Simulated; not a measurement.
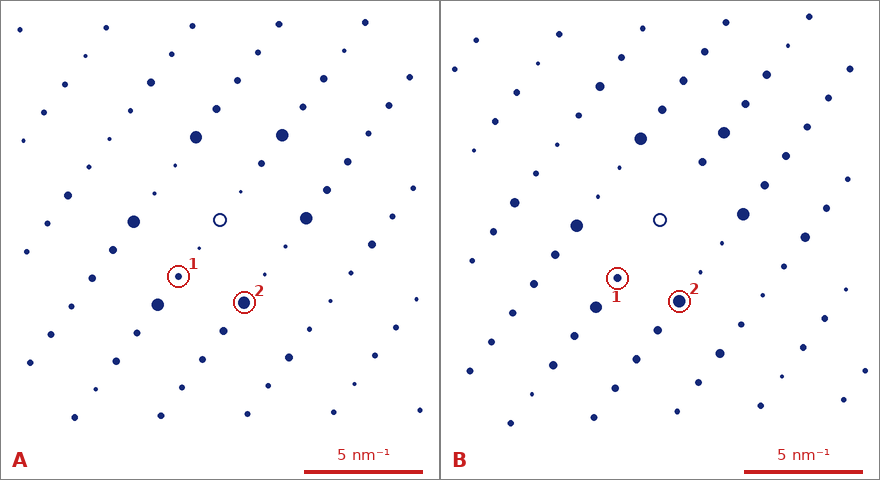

Kinematic electron diffraction patterns (120 kV, B = 0.5 Å², same scale) along [101] of the run's own cell, for the start and the end of one relaxation of LaSnRh with the program, DFT, PAW plane waves, r2scan. k mesh 5×5×9. The start is a generated model structure, and the relaxation ends in the nearest stationary point of its symmetry, not necessarily the ground state. Spot 1 is 0 -2 0 and spot 2 is 1 -2 -1 in both.

Start structure:

```
CELL_PARAMETERS angstrom
7.74207 0.00000 0.00000
-3.87103 6.70483 0.00000
0.00000 0.00000 3.82489
ATOMIC_POSITIONS crystal
Sn 0.26420 0.00000 0.50000
Sn 0.73580 0.73580 0.50000
Sn 0.00000 0.26420 0.50000
Rh 0.66670 0.33330 0.50000
Rh 0.33330 0.66670 0.50000
La 0.59722 0.00000 0.00000
La 0.40278 0.40278 0.00000
La 0.00000 0.59722 0.00000
Rh 0.00000 0.00000 0.00000
```

Q: Which pattern belongs to the start structure, and which to the relaxed one?

A: A is the start: its cell gives d(1) = 3.352 Å, d(2) = 2.721 Å and an angle of 52.5°. B is the relaxed structure, with d(1) = 3.258 Å (-2.8 %), d(2) = 2.811 Å (+3.3 %) and 49.7°.

Q: Name reflections whose intensity changes strongly on relaxation.

A: 2 -4 -2 goes from 3.1 to 9.4 % of the strongest spot; 1 -5 -1 goes from 3.9 to 10 % of the strongest spot; 0 4 0 goes from 7.6 to 16 % of the strongest spot.

Q: Summarise the relaxation behind the change.

A: The volume changed by +4.5 % to 23.05 Å³ an atom; with the mean shift removed, the atoms moved by up to 0.15 Å relative to the cell; the space group stayed P-62m (No. 189); the free energy fell by 66 meV an atom. Relaxed cell: a = 7.523 Å, b = 7.523 Å, c = 4.232 Å, α = 90.00°, β = 90.00°, γ = 120.00°.

The run behind this (9 atoms in its input) took 7.9 min on 2 threads of Arm Neoverse V2. The command was `dft run input.yaml --threads 2 --pin off --max-ram 3584MiB --backend cpu --events-out ev --progress --plain --runs-dir out`. The host was shared, and the program was a development build.
